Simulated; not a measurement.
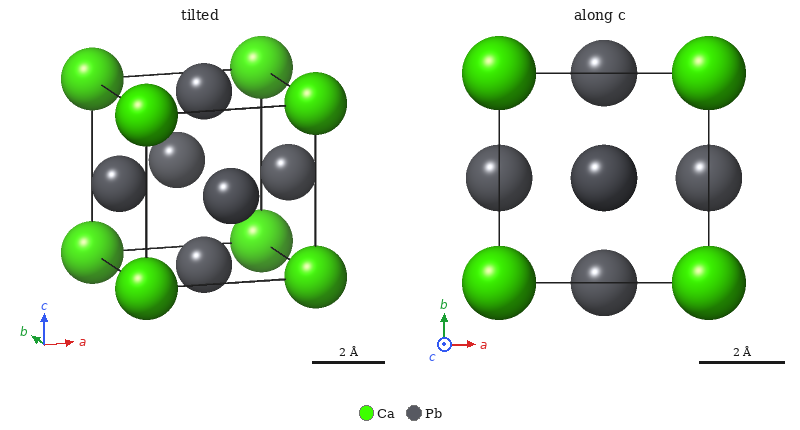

An orthographic spheres-only view of the structure, slightly off an axis and along the c axis. The lines enclose the conventional unit cell; boundary atoms appear with their images.

CaPb3, Cu₃Au (L1₂) type, space group Pm-3m (No. 221), a = 4.965 Å, b = 4.965 Å, c = 4.965 Å, α = 90.00°, β = 90.00°, γ = 90.00°. Its origin is a structure type known for this compound. Earlier steps of the study may have refined or changed the cell and positions. It went into a calculation with the program.

This one geometry was computed with an electronic-structure code (DFT, plane waves, PAW) at five levels of theory: r2SCAN, PBE, LDA, PBE with spin-orbit coupling and PBEsol.

Which level gives the highest pressure at this volume, and what does that say about its equilibrium volume?

Highest: PBE (0.0 GPa) and PBE with spin-orbit coupling (0.1 GPa), which points to the largest equilibrium volume. Lowest, with the smallest volume: LDA (-3.9 GPa). Levels within 0.5 GPa of each other can't be told apart.

How does the band gap change with the level of theory?

All levels give a metal.

Collect the results in a table.

| level | cutoff (eV) | k-mesh of the run's cell | gap (eV) | pressure (GPa) |
| --- | --- | --- | --- | --- |
| r2SCAN | 500 | 8×8×8 | metal | -1.1 |
| PBE | 420 | 8×8×8 | metal | 0.0 |
| LDA | 420 | 8×8×8 | metal | -3.9 |
| PBE with spin-orbit coupling | 420 | 8×8×8 | metal | 0.1 |
| PBEsol | 420 | 8×8×8 | metal | -2.3 |

Gaps are taken on the k-mesh, the band path or extra points of each run.

Wall-clock times with 4 atoms in the input: LDA single point, 5 s; PBEsol single point, 5 s; r2SCAN single point, 14 s; PBE single point, 29 s; PBE single point with spin-orbit coupling, 49 s. They ran on 2 threads of Arm Neoverse V1. Launch command: `dft run input.yaml --threads 2 --pin off --max-ram 2662MiB --backend cpu --events-out ev --progress --plain --runs-dir out`. This isn't a like-for-like benchmark. The hosts were shared, and the program was a development build.
